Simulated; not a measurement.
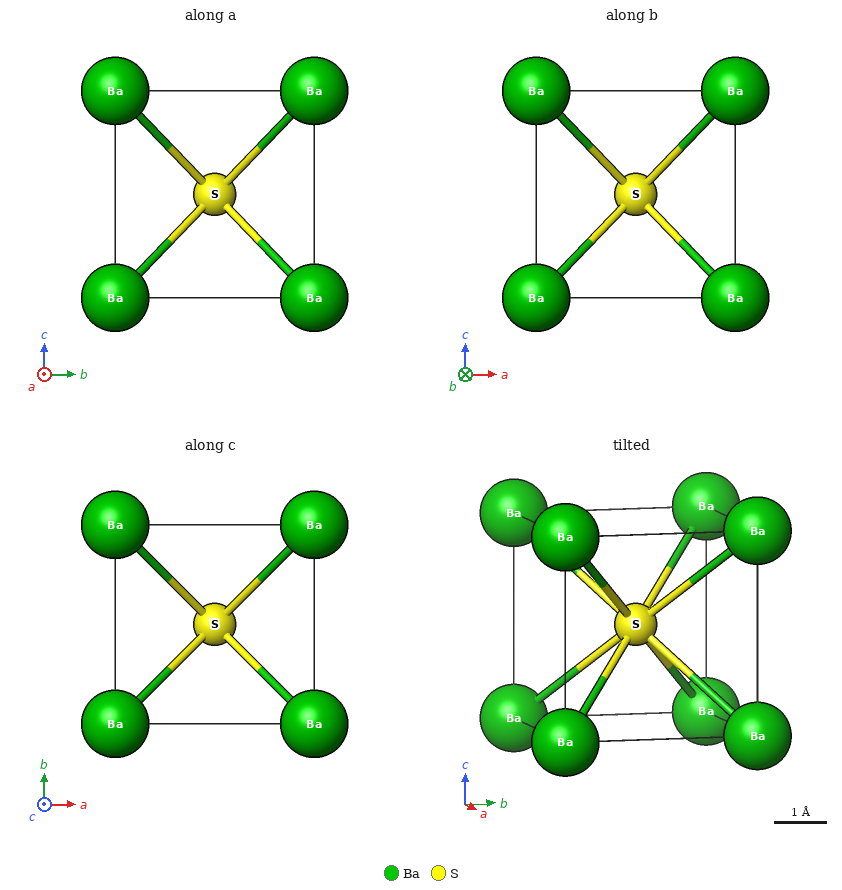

An orthographic ball-and-stick view of the structure, along the a axis, along the b axis, along the c axis and slightly off an axis. The conventional unit cell is drawn as a box.

Lattice parameters: a = 3.8338 Å, b = 3.8338 Å, c = 3.9863 Å, α = 90.000°, β = 90.000°, γ = 90.000°.

Reconstruct the structure as a CIF in P1 with every atom of the cell.

```cif
data_structure
_symmetry_space_group_name_H-M 'P 1'
_symmetry_Int_Tables_number 1
_cell_length_a 3.8338
_cell_length_b 3.8338
_cell_length_c 3.9863
_cell_angle_alpha 90.000
_cell_angle_beta 90.000
_cell_angle_gamma 90.000
_cell_volume 58.59
loop_
_atom_site_label
_atom_site_type_symbol
_atom_site_fract_x
_atom_site_fract_y
_atom_site_fract_z
_atom_site_occupancy
Ba1 Ba 0.0000 0.0000 0.0000 1
S1 S 0.5000 0.5000 0.5000 1
```

Source of the structure: a structure type filled with these elements by a generator (whether the compound takes this form wasn't checked). The cell was then strained or its atoms displaced on purpose. It went into a calculation with the program.

Cost: the HSE06 single point behind this (2 atoms in its input) took 7.9 s of wall time on 4 threads (processor not recorded). The command was `dft run input.yaml --threads 4 --pin off --max-ram 3686MiB --backend cpu --events-out ev --progress --plain --runs-dir out`. The program was a development build.
